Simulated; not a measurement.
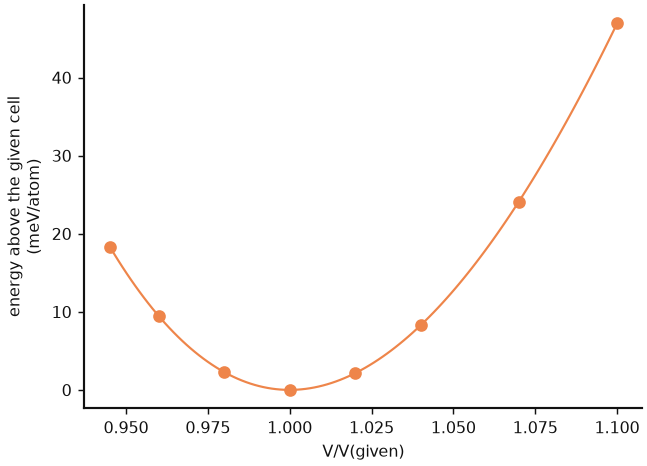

The figure shows the energy above the given cell against V/V(given) for LaS, space group Pm-3m (No. 221) (cell built by us, not taken from a database).

Starting cell:
```cif
data_structure
_symmetry_space_group_name_H-M 'P 1'
_symmetry_Int_Tables_number 1
_cell_length_a 3.5779
_cell_length_b 3.5779
_cell_length_c 3.5779
_cell_angle_alpha 90.000
_cell_angle_beta 90.000
_cell_angle_gamma 90.000
_cell_volume 45.80
loop_
_atom_site_label
_atom_site_type_symbol
_atom_site_fract_x
_atom_site_fract_y
_atom_site_fract_z
_atom_site_occupancy
La1 La 0.00000 0.00000 0.00000 1
S1 S 0.50000 0.50000 0.50000 1
```

Calculation: plane-wave density functional theory, PAW datasets, Gaussian smearing 0.05 eV: equation of state, the given cell scaled in volume with shape and atoms relaxed at each volume (as far as symmetry leaves them free); third-order Birch-Murnaghan fit. Level: PBE, no spin polarisation.

PAW set soft_2; wave cutoff 420 eV; k mesh 10×10×10.

V(given) is 22.90 Å³/atom.

From this curve and the settings, what does the calculation give for the pressure at the same points?

The pressure falls from 4.9 GPa at V/V(given) 0.945 to −6.1 GPa at 1.100, and changes sign near 1.000.

```
V/V(given)  pressure (GPa)
     0.945             4.9
     0.960             3.4
     0.980             1.6
     1.000             0.0
     1.020            -1.5
     1.040            -2.8
     1.070            -4.6
     1.100            -6.1
```

Run times: 8 of the runs behind this (PBE single point; inputs of 2 atoms) needed 1.1 to 7.1 s of wall time each (median 1.4 s), on 2 threads of Arm Neoverse V1. Launch command: `dft run input.yaml --threads 2 --pin off --max-ram 2662MiB --backend cpu --events-out ev --progress --plain --runs-dir out`. The hosts were shared, so the times are rough. The program was a development build.
